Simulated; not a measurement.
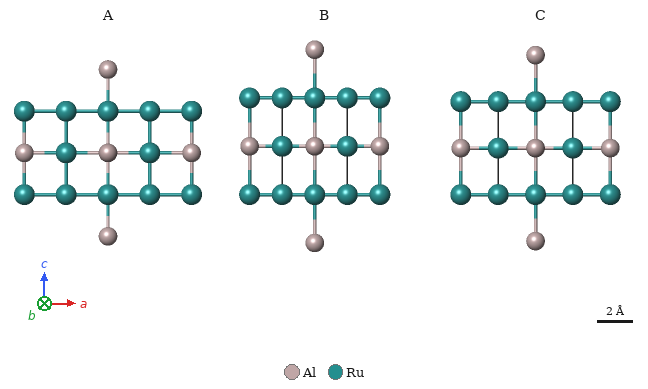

3 geometries from one relaxation of crystalline Al$_{2}$Ru$_{3}$ (a generated structure, set up in Pmmm) (coarse preliminary run), in shuffled order. Style: ball-and-stick. Shown: the cell of the calculation, along the b axis.

The calculation used DFT PBE, scalar-relativistic, plane waves, PAW. Settings: plane-wave cutoff 420 eV; k-point mesh 6 × 4 × 4; occupations gaussian; smearing width 0.1 eV; no spin polarisation; cell and atoms relaxed; force threshold 0.04 eV/Å; at most 70 steps.

Q: Order the frames from highest to lowest energy.

A: B, C, A. They are steps 0, 3, 11, at +9.826 eV per cell of the calculation, +1.684 eV per cell of the calculation relative to the last. The atoms keep their places relative to the cell (all moves are under 0.005 Å). The drawn cell changes as follows: a 3.736 → 4.796 Å (+28.4 %), b 4.596 → 4.876 Å (+6.1 %), c 5.541 → 4.782 Å (−13.7 %); the volume changes by +17.6 %. Near-neighbour distances that change, for instance: Ru–Ru 1.868 → 2.398 Å, Al–Ru 1.868 → 2.398 Å, Ru–Ru 2.770 → 2.391 Å, Al–Ru 2.770 → 2.391 Å. The space group, which depends on the tolerance, stays Pmmm (No. 47). After 8 accepted moves (11 points after the start) the energy has fallen by 9.826 eV per cell of the calculation. All forces vanish by symmetry, so only the cell relaxes. The pressure goes from 59.56 to 0.00 GPa. The line search rejected the trial step at point 6 of the run, counted from 0. The SCF was repeated twice at an unchanged geometry on a basis and grid sized afresh for the cell, which shifted the energy by 0.235 eV per cell of the calculation at most.

The PBE cell relaxation behind this (5 atoms in its input) needed 93 s of wall time on one thread of Arm Neoverse V1, with a peak memory of 0.41 GiB. Command: `dft run input.yaml --threads 1 --pin off --max-ram 2560MiB --backend cpu --events-out ev --progress --plain --runs-dir out`. The host was shared with other jobs. The program was a development build.
